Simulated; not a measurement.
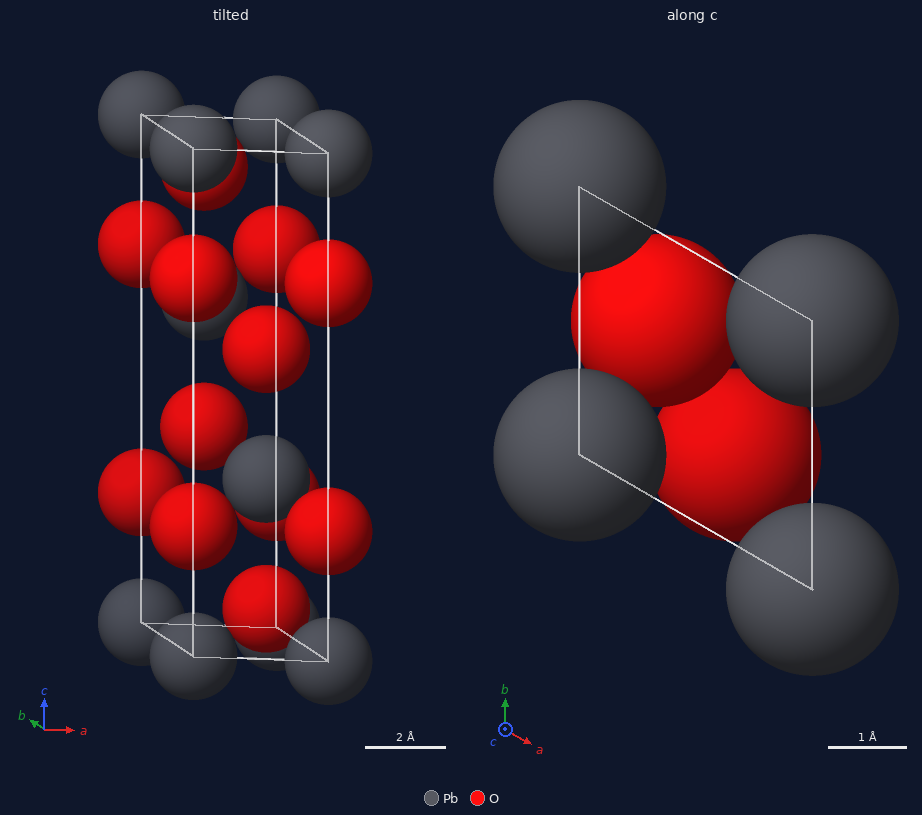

Space-filling representation of a periodic structure, projected slightly off an axis and along the c axis. The conventional unit cell is drawn as a box.

PbO₂, space group R-3m (No. 166), a = 3.446 Å, b = 3.446 Å, c = 13.344 Å, α = 90.00°, β = 90.00°, γ = 120.00°. Starting structure: a structure type filled with these elements by a generator (whether the compound takes this form wasn't checked). Earlier steps of the study, as a rule a relaxation of our own, may have changed the cell and positions, so they can lie some per cent off the listed ones. A calculation with the program used it as input.

This one geometry was computed with an electronic-structure code (DFT, plane waves, PAW) at three levels of theory: PBE, PBE with spin-orbit coupling and r2SCAN.

Question: Which level gives the highest pressure at this volume, and what does that say about its equilibrium volume?

Answer: Highest: PBE (0.0 GPa) and PBE with spin-orbit coupling (-0.3 GPa), which points to the largest equilibrium volume. Lowest, with the smallest volume: r2SCAN (-5.8 GPa). Levels within 0.5 GPa of each other can't be told apart.

Question: How does the band gap change with the level of theory?

Answer: PBE: a gap of 0.13 eV, indirect; PBE with spin-orbit coupling: a gap of 0.16 eV on the k-mesh; r2SCAN: a gap of 0.36 eV on the k-mesh.

Question: Collect the results in a table.

Answer:
| level | cutoff (eV) | k-mesh of the run's cell | gap (eV) | pressure (GPa) |
| --- | --- | --- | --- | --- |
| PBE | 420 | 12×12×12 | 0.13 | 0.0 |
| PBE with spin-orbit coupling | 420 | 12×12×12 | 0.16 | -0.3 |
| r2SCAN | 500 | 12×12×12 | 0.36 | -5.8 |

Gaps are taken on the k-mesh, the band path or extra points of each run.

Wall times with 3 atoms in the input: r2SCAN single point, 12 s; PBE single point, 26 s; PBE single point with spin-orbit coupling, 35 s. They ran on 2 threads of Arm Neoverse V2. Launch command: `dft run input.yaml --threads 2 --pin off --max-ram 2662MiB --backend cpu --events-out ev --progress --plain --runs-dir out`. The times give a sense of scale, and aren't a controlled comparison. The hosts were shared, so the times are rough. The program was a development build.
